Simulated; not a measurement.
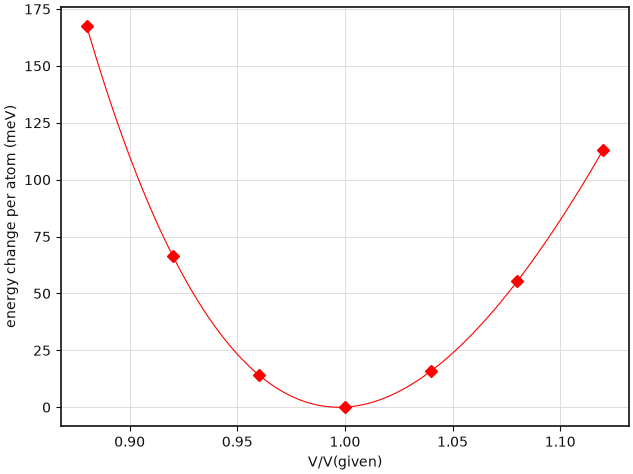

The figure shows the energy change per atom against V/V(given).

Computed with an electronic-structure code: plane-wave DFT, scalar-relativistic PAW made under PBE with cores redone for the functional, no dispersion; the given relaxed cell is scaled uniformly, energy at zero smearing counts from the unscaled cell, pressure at the given Fermi-Dirac smearing is positive in compression. Level: PBEsol, no spin polarisation.

Q: For which of these solids was it computed?
A. B, Im-3m (No. 229), 6.1 Å³/atom
B. Cu, Fm-3m (No. 225), 11.3 Å³/atom
C. Rh, Fd-3m (No. 227), 20.1 Å³/atom

A: C, Rh: energy change per atom from 0 meV to 168 meV, V0 20.03 Å³/atom, B0 151 GPa. The others give: B, energy change per atom from 0.00 meV to 79.26 meV, V0 6.06 Å³/atom, B0 237 GPa; Cu, energy change per atom from 0 meV to 111 meV, V0 11.31 Å³/atom, B0 168 GPa.

Cost: 21 timed runs behind this (PBEsol equation of state) took 0.63 to 2.1 s of wall time each (median 1.3 s), on 2 to 4 threads (processor not recorded). The program was a development build.
